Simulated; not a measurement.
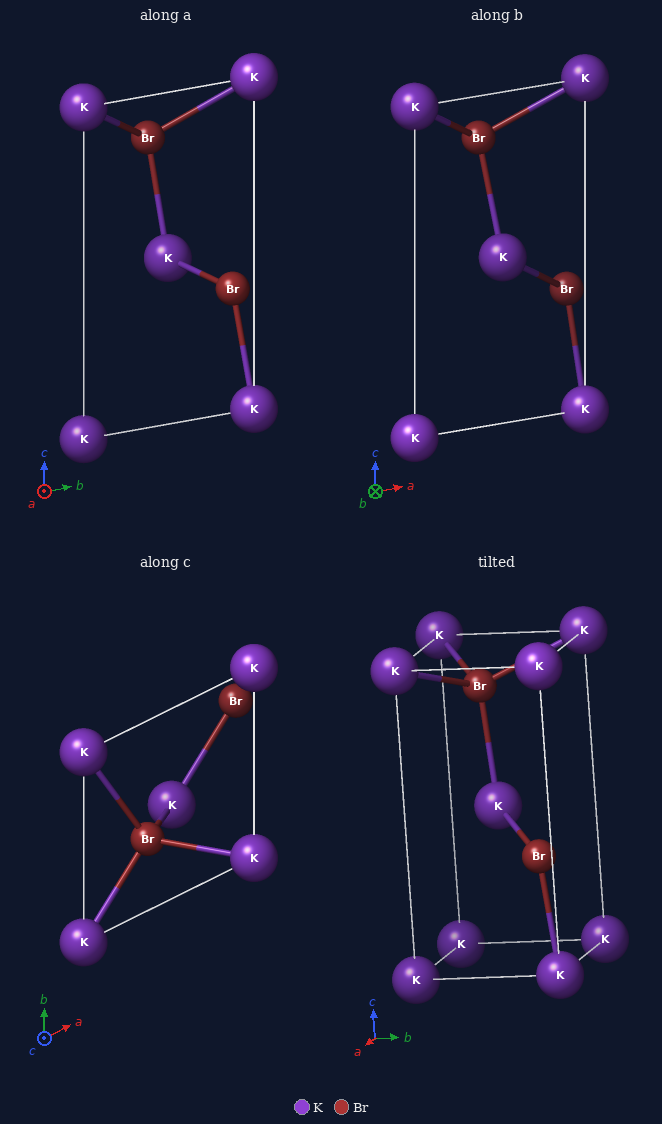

The figure gives a ball-and-stick picture of the atoms, viewed along the a axis, along the b axis, along the c axis and slightly off an axis. The unit cell is drawn as a box.

Lattice parameters: a = 5.223 Å, b = 5.231 Å, c = 9.114 Å, α = 73.69°, β = 74.03°, γ = 60.88°. Put a along x and b in the xy plane.

**Set out the cell and atoms as a POSCAR file, with free fractional coordinates to two decimals.**

```
K Br
1.0
     5.223    0.000    0.000
     2.545    4.570    0.000
     2.508    1.533    8.627
K Br
2 2
Direct
  0.00 0.00 0.00
  0.52 0.49 0.50
  0.38 0.38 0.87
  0.89 0.88 0.37
```

The cell started as a structure type filled with these elements by a generator (whether the compound takes this form wasn't checked). What is shown is the relaxed result from the program, DFT PBE, scalar-relativistic, plane waves, PAW.

The PBE cell relaxation behind this (4 atoms in its input) took 52 s of wall time on one thread of Arm Neoverse V1, with a peak memory of 0.44 GiB. The host was shared, and the program was a development build.
